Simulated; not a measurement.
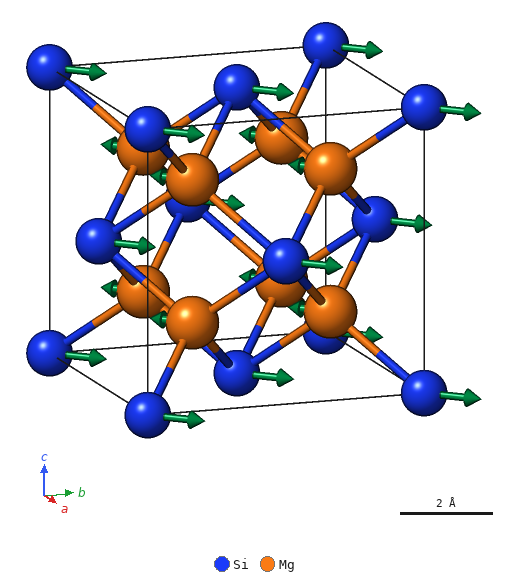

One vibrational mode of crystalline Mg₂Si (a generated structure) at a fixed volume at the zone centre. Displacements are drawn as green arrows; their common scale and sign are arbitrary. A ball-and-stick model of the conventional cell (4 times the calculation's cell), seen slightly off an axis. Lengths and directions refer to the drawn axes.

Computed with DFT LDA, scalar-relativistic, plane waves, PAW.

Input file:
```yaml
crystal:
  lattice:
    - [0.0, 3.1931, 3.1931]
    - [3.1931, 0.0, 3.1931]
    - [3.1931, 3.1931, 0.0]
  atoms:
    - { symbol: Si, position: [0.0, 0.0, 0.0] }
    - { symbol: Mg, position: [0.25, 0.25, 0.25] }
    - { symbol: Mg, position: [0.75, 0.75, 0.75] }
basis:
  ecutwfc: 420
kpoints:
  mp_grid: { grid: [12, 12, 12] }
hamiltonian:
  xc: lda
scf:
  occupations: { method: fermi_dirac, width: 0.15 }
output:
  eigenvalues: true
phonons:
  method: dfpt
  eigenvectors: true
```

Launched with:
```bash
dft run input.yaml --threads 1 --pin off --max-ram 1228MiB --backend cpu --events-out ev --progress --plain --runs-dir out
```

Frequencies are those without the non-analytic (LO–TO) term.

What mode is this, and where does it lie in the spectrum?

Answer. This is the T₁u mode (triply degenerate; one member of the set is drawn) at 256 cm⁻¹, the highest optical level, infrared-active by symmetry. The Si sublattice moves against the Mg sublattice, along [1 1 0]; it stretches short Mg–Si bonds (2.77 Å); the kinetic energy is shared as Si 63 %, Mg 37 %.

Run time: the LDA phonon run behind this took 78 s of wall time on one thread (processor not recorded). The program was a development build.
